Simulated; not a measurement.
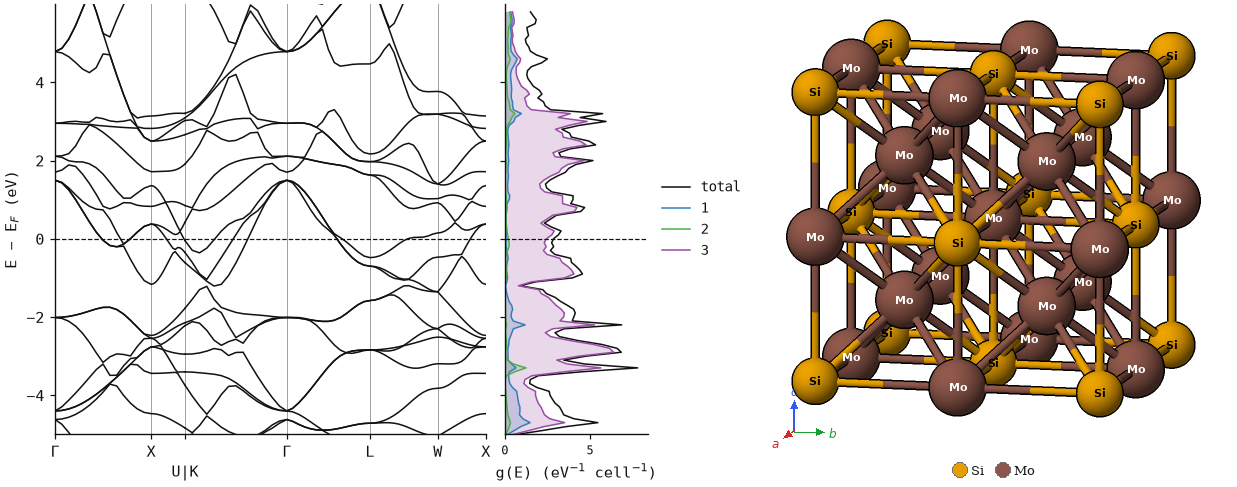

Band structure and density of states, beside the structure. Energies are counted from the Fermi level. The partial curves are projected on Löwdin-orthogonalised atomic shells.

System: SiMo3, space group Fm-3m, 4 atoms in the cell; a = 4.38 Å, b = 4.38 Å, c = 4.38 Å, α = 60.00°, β = 60.00°, γ = 60.00°.

Method: DFT PBE, scalar-relativistic, plane waves, PAW, no spin polarisation, 14×14×14 k mesh.

The numbered curves are projections. Which is which? The candidates: Mo 4d, Mo 5s, Si 3p.

Answer. 1 is Si 3p; 2 is Mo 5s; 3 is Mo 4d.

Metal, semiconductor or insulator?

Answer. A metal: 3 bands cross the Fermi level along this path.

The structure is an invented one, so it need not be a known or stable phase.

The PBE single point behind this (4 atoms in its input) took 51 s (wall time) on one thread of Arm Neoverse V1, with a peak memory of 0.46 GiB. The host was shared, so the time is rough. The program was a development build.
